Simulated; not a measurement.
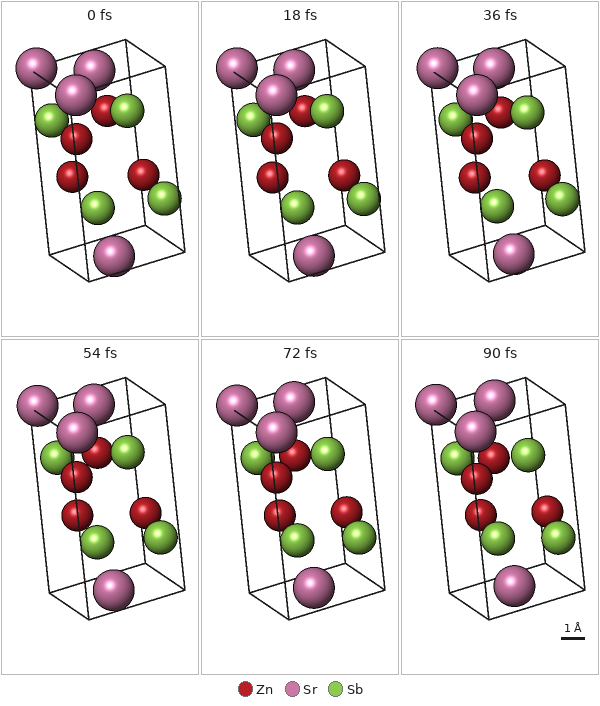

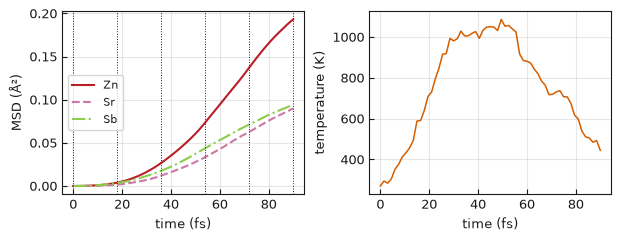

First-principles dynamics of a 10-atom cell of SrZn₂Sb₂, 90 fs long. Frames and the history of the run. A spheres-only model of the reduced simulation cell, seen slightly off an axis. Lengths and directions refer to the drawn axes.

These are results of DFT, PAW plane waves, PBE, not measurements. Settings: plane-wave cutoff 420 eV; k-point mesh 2 × 3 × 2; Fermi-Dirac smearing 0.1 eV; Langevin thermostat (NVT); set temperature 300 K; time step 1.5 fs.

Q: Describe the run.

A: The mean temperature in the second half is 785 K (standard deviation 198 K). That is above the set 300 K, because the structure releases potential energy faster than the thermostat removes it. The potential energy in the second half lies on average 162 meV per atom below the first frame. The first frame is far from relaxed (forces up to 4.8 eV/Å), so much of the motion is the structure settling. In the second half of the run the atoms are, in the root-mean-square, this far from where they began (common drift taken out): Zn 0.35 Å, Sb 0.25 Å, Sr 0.24 Å. The run lasts only 90 fs, too short to tell vibration from diffusion.

Limits of the set-up: the k-point mesh may be coarse for a cell with partly filled bands.

The run behind this (10 atoms in its input) needed 6 min of wall time on 2 threads of Arm Neoverse V1, with a peak memory of 0.69 GiB. Launch command: `dft run input.yaml --threads 2 --pin off --max-ram 2560MiB --backend cpu --events-out ev --progress --plain --runs-dir out`. The host was shared, and the program was a development build.
